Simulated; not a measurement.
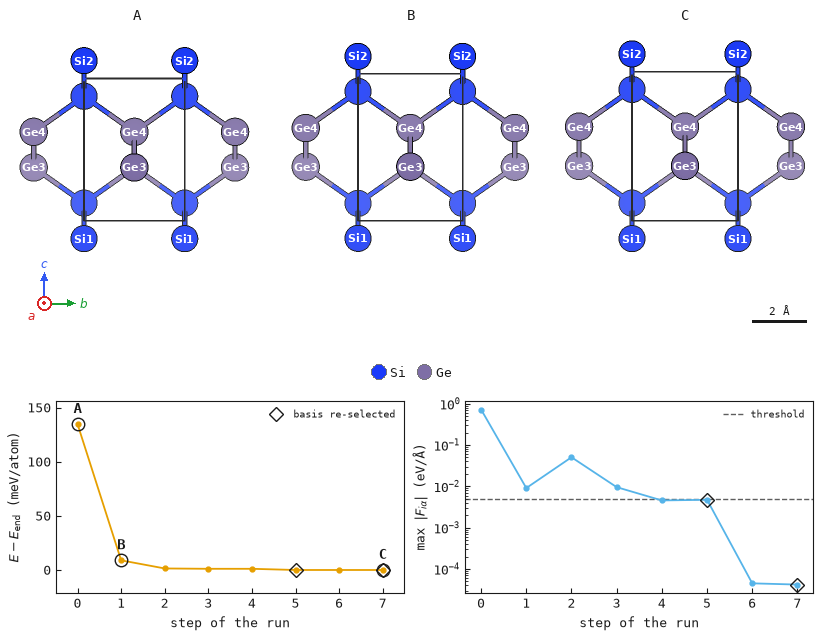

Frames of a relaxation of crystalline SiGe (a generated structure, set up in Pmma), marked on the history of the run. A ball-and-stick model of the cell of the calculation, seen along the a axis.

All numbers below come from DFT, PBE, plane waves, PAW.

Input file:
```yaml
crystal:
  lattice:
    - [3.7722142039, 0.0, 0.0]
    - [0.0, 3.7722142039, 0.0]
    - [0.0, 0.0, 5.3347164873]
  atoms:
    - { symbol: Si, position: [0.75, 0.0, 0.875] }
    - { symbol: Si, position: [0.25, 0.0, 0.125] }
    - { symbol: Ge, position: [0.25, 0.5, 0.375] }
    - { symbol: Ge, position: [0.75, 0.5, 0.625] }
kpoints:
  mp_grid: { grid: [6, 6, 4] }
hamiltonian:
  xc: pbe
scf:
  occupations: { method: fermi_dirac, width: 0.02 }
relax:
  f_tol: 0.005
  cell: {}
```

Run as
```bash
dft run input.yaml --threads 2 --pin off --max-ram 2211MiB --backend cpu --events-out ev --progress --plain --runs-dir out
```

Question: What happens along the run?

Answer: After 5 accepted moves (7 points after the start) the energy has fallen by 135 meV per atom. The largest force component goes from 0.72 to under 0.0001 eV/Å. The pressure goes from 15.28 to 0.00 GPa. The SCF was repeated twice at an unchanged geometry on a basis and grid sized afresh for the cell, which shifted the energy by 1.1 meV per atom at most. The largest moves relative to the cell, 0.036 Å, are those of Ge3 and Ge4. Ge4 goes along +c. Largest moves by element: Ge 0.036 Å, Si 0.033 Å. Cell: a 3.772 → 3.962 Å (+5.0 %), b 3.772 → 3.969 Å (+5.2 %), c 5.335 → 5.588 Å (+4.7 %). Volume +15.8 %. Near-neighbour distances that change, for instance: Ge3–Ge4 2.310 → 2.466 Å, Si1–Ge4 2.310 → 2.425 Å, Si1–Si2 2.310 → 2.386 Å. Among the angles between lasting bonds that change: Si2–Si1–Si2 109.5° → 112.2°, Ge3–Ge4–Ge3 109.5° → 106.9°. The space group stays Pmma (No. 51). Cost: 35 s on 2 threads of Arm Neoverse N1 (shared host), peak memory 0.43 GiB. Energy changes below include the shifts from bases selected anew. From step 0 to 1: Ge atoms move most (0.04 Å), volume +11.3 %, energy −126 meV per atom. From step 1 to 7: volume +4.0 %, energy −8.9 meV per atom.

| step | E − E(0), meV/atom | largest force component, eV/Å | pressure, GPa | volume, Å³/atom | note |
| --- | --- | --- | --- | --- | --- |
| 0 | 0.00 | 0.7231 | 15.28 | 18.978 |  |
| 1 | -125.85 | 0.0091 | 3.18 | 21.116 |  |
| 2 | -133.35 | 0.0506 | 0.57 | 21.782 |  |
| 3 | -133.67 | 0.0096 | 0.02 | 21.937 |  |
| 4 | -133.67 | 0.0046 | -0.01 | 21.946 |  |
| 5 | -134.76 | 0.0047 | 0.08 | 21.946 | same geometry, new basis |
| 6 | -134.76 | 0.0000 | 0.00 | 21.968 |  |
| 7 | -134.77 | 0.0000 | 0.00 | 21.968 | same geometry, new basis |
